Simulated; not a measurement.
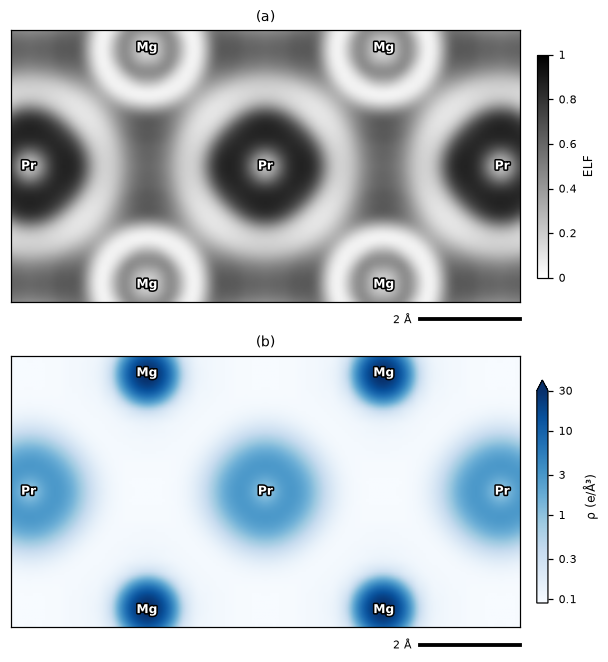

Figure. PrMg3. (a) ELF; (b) valence electron density on the (100) plane of the conventional cell.

Space group Pm-3m; a structure generated by program, which may or may not match a known phase; computed without spin polarisation; no Hubbard U on the f states and no spin–orbit coupling.

These are results of DFT PBE, scalar-relativistic, plane waves, PAW, not measurements.

Core electrons are frozen (PAW), and the valence fields are smoothed inside the atomic spheres.

The calculation's input:

```
crystal:
  lattice:
    - [4.7256255896, 0.0, 0.0]
    - [0.0, 4.7256255896, 0.0]
    - [0.0, 0.0, 4.7256255896]
  atoms:
    - { symbol: Pr, position: [0.0, 0.0, 0.0] }
    - { symbol: Mg, position: [0.5, 0.5, 0.0] }
    - { symbol: Mg, position: [0.5, 0.0, 0.5] }
    - { symbol: Mg, position: [0.0, 0.5, 0.5] }
basis:
  ecutwfc: 420
kpoints:
  mp_grid: { grid: [10, 10, 10] }
  band_path:
    path:
      - [[0.0, 0.0, 0.0], [0.0, 0.5, 0.0], [0.5, 0.5, 0.0], [0.0, 0.0, 0.0], [0.5, 0.5, 0.5], [0.0, 0.5, 0.0]]
      - [[0.5, 0.5, 0.5], [0.5, 0.5, 0.0]]
    npoints: 14
hamiltonian:
  xc: pbe
scf:
  occupations: { method: gaussian, width: 0.1 }
  n_extra_bands: 10
output:
  forces: true
  stress: true
  eigenvalues: true
  populations: true
  dos: { projected: true, de: 0.02, nscf_kmesh: { grid: [12, 12, 12] } }
  bader: true
  write_density: true
  write_potential: true
  elf: true
  volumetric_format: npy
```

Command:

```sh
dft run input.yaml --threads 1 --pin off --max-ram 3072MiB --backend cpu --events-out ev --progress --plain --runs-dir out
```

Below, planes, directions and counts refer to the conventional cell (a = 4.73 Å, b = 4.73 Å, c = 4.73 Å, α = 90.00°, β = 90.00°, γ = 90.00°).

Read the bonding off the picture.

Answer.
- The section cuts through Pr and Mg sites.
- Pr–Mg (3.34 Å): the density is about 0.1 e/Å³ at the midpoint; the ELF is about 0.15 at the midpoint: no localised pair shows between them.
- Between the atoms the lowest density in this plane is 0.09 e/Å³.
- The features right at Pr lie inside the PAW spheres, where the map follows smoothed inner orbitals and isn't to be read closely.

What Bader charges does the calculation give?

Answer. Electrons move from Pr towards Mg. Bader charges: Pr +0.37 and Mg −0.12 e.

Time and hardware: the PBE single point behind this (4 atoms in its input) needed 28 s on one thread of Intel Xeon Platinum 8375C (Ice Lake), with a peak memory of 0.49 GiB. The host was shared, so the time is rough. The program was a development build.
